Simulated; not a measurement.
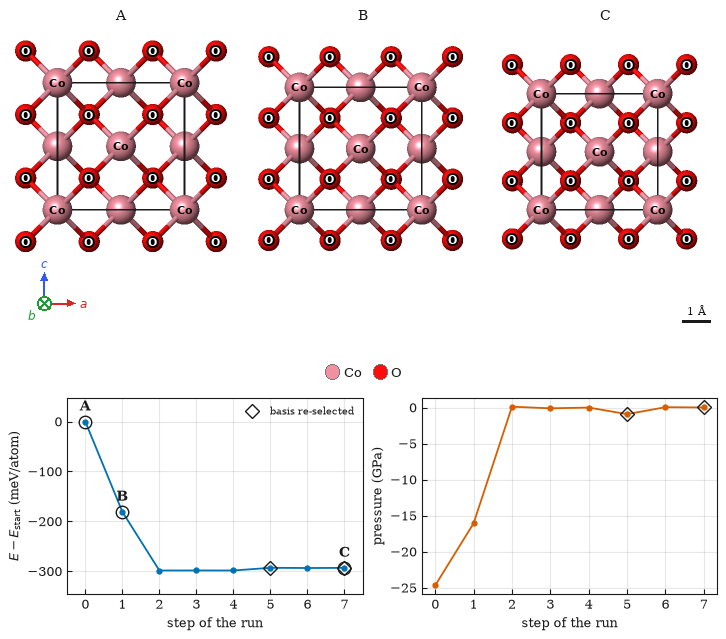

Frames of a relaxation of a crystal of CoO (a generated structure, set up in F-43m), marked on the history of the run. The picture is a ball-and-stick view of the conventional cell (4 times the calculation's cell), seen along the b axis. Lengths and directions refer to the drawn axes.

The run lets cell and atoms move.

Method: Kohn-Sham DFT of a periodic cell, LDA, built-in PAW.

Input file:
```yaml
crystal:
  lattice:
    - [0.0, 2.34364184, 2.34364184]
    - [2.34364184, 0.0, 2.34364184]
    - [2.34364184, 2.34364184, 0.0]
  atoms:
    - { symbol: Co, position: [0.0, 0.0, 0.0], spin: 2.0 }
    - { symbol: O, position: [0.25, 0.25, 0.25] }
hamiltonian:
  xc: lda
  pseudopotentials: { kind: paw }
magnetization:
  spin_polarized: true
kpoints:
  mp_grid: { grid: [10, 10, 10] }
scf:
  occupations: { method: fermi_dirac, width: 0.05 }
output:
  forces: true
  stress: true
  eigenvalues: true
  write_density: true
  write_potential: true
  elf: true
  volumetric_format: npy
relax:
  f_tol: 0.01
  max_steps: 40
  cell: { stress_tol: 0.05 }
```

Command:
```bash
dft run input.yaml --threads 2 --pin off --max-ram 5632MiB --backend cpu --events-out ev --progress --plain --runs-dir out
```

What happens along the run?

Answer. After 5 accepted moves (7 points after the start) the energy has fallen by 293 meV per atom. All forces vanish by symmetry, so only the cell relaxes. Pressure: −24.68 GPa at the start and 0.01 GPa at the end. At 2 points the geometry stayed and the basis and grid were re-selected for the new cell (energy shift of 5.4 meV per atom at most each time). The atoms keep their places relative to the cell (all moves are under 0.005 Å). The drawn cell changes as follows: a = b = c 4.687 → 4.284 Å (−8.6 %); the volume changes by −23.6 %. Some distances before and after: Co–O 2.030 → 1.855 Å. The space group stays F-43m (No. 216). The run took 40 s on 2 threads of Intel(R) Xeon(R) Processor @ 2.70GHz, on a shared host, peak memory 0.36 GiB. Energy changes below include the shifts from bases selected anew. From step 0 to 1: volume −10.5 %, energy −181 meV per atom. From step 1 to 7: volume −14.6 %, energy −112 meV per atom.
